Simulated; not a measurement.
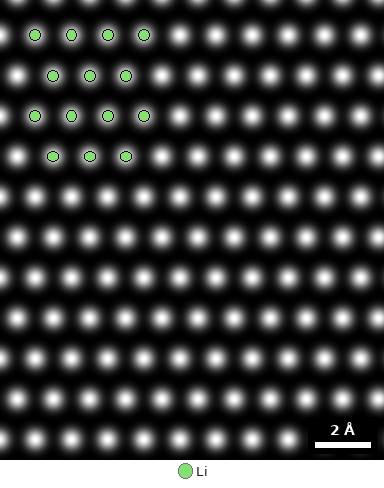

Dark-field STEM-like image of Li (Fd-3m, No. 227) along [210]. Simulated incoherent Z contrast: every atom adds Z^1.8 spread by a probe of 0.61 Å full width; channelling and multiple scattering are left out. The probe carries 25 % of its weight in a tail 2.5 times as wide. Structure used: the end point of a relaxation with DFT PBE, scalar-relativistic, plane waves, PAW; the starting structure was generated, so it need not be a known form of this composition.

Coloured dots in one corner mark the columns of the model.

### What can be read from this image?

The columns repeat on a centred rectangular net of 1.32 × 2.95 Å (plane group c2mm). All columns are alike (Li). The shortest distance between visible columns is 1.32 Å in projection. Along the beam the structure repeats every 13.18 Å (by the cell; the image doesn't show it).

The PBE cell relaxation behind this (2 atoms in its input) took 4.3 s (wall time) on one thread (processor not recorded). The program was a development build.
